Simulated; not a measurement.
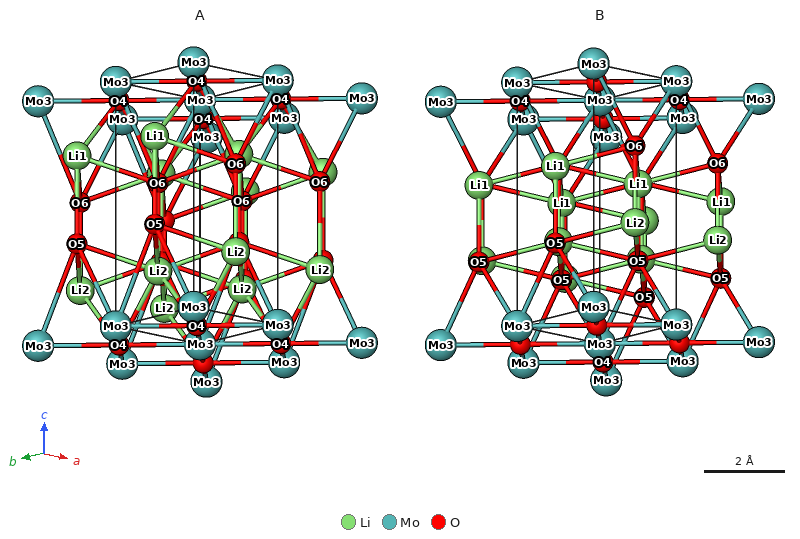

Two geometries of a crystal of Li$_{2}$MoO$_{3}$ (built on the Hf2CuSb3-115 type type), drawn at one scale. One is the start of a relaxation, the other its converged end. A ball-and-stick model of the cell of the calculation, repeated 2 × 2 × 1 with one cell outlined, seen from a free direction.

Level of theory: DFT, PBEsol, plane waves, PAW. Set-up: plane-wave cutoff 420 eV; k-point mesh 8 × 8 × 4; occupations fermi dirac; smearing width 0.03 eV; no spin polarisation; cell and atoms relaxed; force threshold 0.01 eV/Å; at most 120 steps.

Which one is relaxed?

Structure B is the relaxed one. The largest moves relative to the cell, 0.76 Å, are those of Li1 and Li2. Li1 goes along −c. By element the largest moves are Li 0.76 Å, O 0.48 Å. Mo stays in place. The volume changes by −3.8 %, with a = b 2.899 → 2.849 Å (−1.7 %), c 6.359 → 6.329 Å (−0.5 %). Among the contacts that change: Li1–Li2 3.647 → 2.501 Å, Li1–O4 2.212 → 2.811 Å, Li1–Mo3 2.212 → 2.811 Å, Mo3–O5 2.803 → 2.383 Å. Bond angles that change, for instance: Li1–O6–Li2 109.6° → 75.7°, O5–Li2–O6 70.4° → 104.3°, O5–Li2–O5 140.8° → 151.4°. The space group stays P-4m2 (No. 115). Over 9 accepted moves (11 points after the start) the energy falls by 1100 meV per atom. Largest force component: 5.5 eV/Å at the start, under 0.0001 eV/Å at the end. Pressure: 5.93 GPa at the start and −0.01 GPa at the end. The SCF was repeated twice at an unchanged geometry on a basis and grid sized afresh for the cell, which shifted the energy by 1.2 meV per atom at most. Cost: 39 s on 2 threads of Arm Neoverse V1, with other jobs on the host, peak memory 0.39 GiB.
